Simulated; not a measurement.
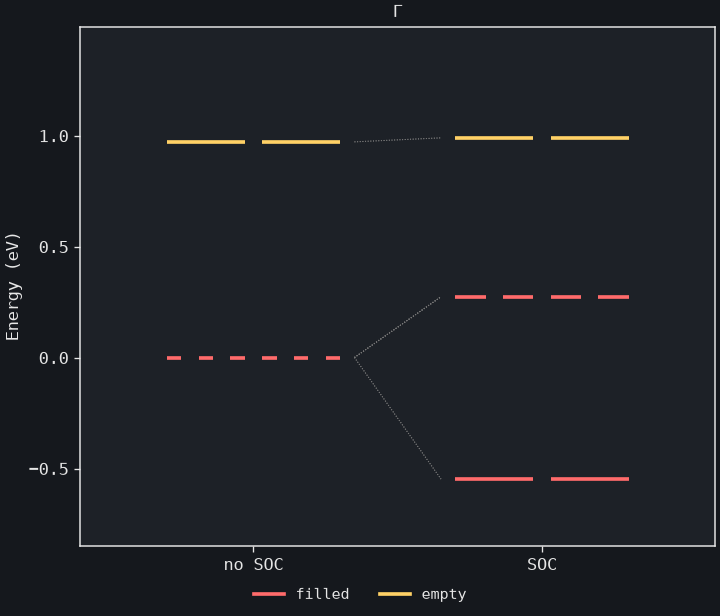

Levels at Γ, each bar one state with spin counted. Zero is the valence top without spin-orbit coupling, and the two sets are aligned on the mean of the six top valence states at Γ.

System: zincblende CdTe, space group F-43m, 2 atoms in the primitive cell, relaxed with r2SCAN, then under +2 % hydrostatic strain; cubic a = 6.691 Å. Run without spin-orbit coupling: r2SCAN, built-in PAW set, 6×6×6 k mesh, 500 eV cutoff, fixed occupations. Run with it: r2SCAN, built-in PAW set, 6×6×6 k mesh, 500 eV cutoff, Fermi-Dirac smearing of 0.02 eV. Neither carries moments.

### How does spin-orbit coupling split the valence top at Γ?

The threefold valence top at Γ (six states with spin) splits into a fourfold level on top and a twofold one 0.82 eV below it, the split-off level.

### What happens to the direct gaps?

The vertical gap goes from 0.97 to 0.72 eV at Γ. A third of the splitting is 0.27 eV, which accounts for the change at Γ: the fourfold level rises by about that much.

### And the smallest gap over all k points computed?

It narrows from 0.97 eV (valence top at Γ, conduction bottom at Γ) to 0.72 eV.

The PAW data sets were made with another functional. LDA, GGA and most meta-GGA functionals understate gaps.

Time and hardware: of two timed runs behind this (inputs of 2 atoms), the shorter took 1.2 s of wall time and the longer 4.5 s, on 2 to 4 threads of AMD EPYC 7R13 (Zen 3) or AMD EPYC 9R45 (Zen 5), plus one NVIDIA H100 GPU for one of the runs. Among them: r2SCAN single point, 1.2 s on 4 threads. The hosts were shared, and the program was a development build.
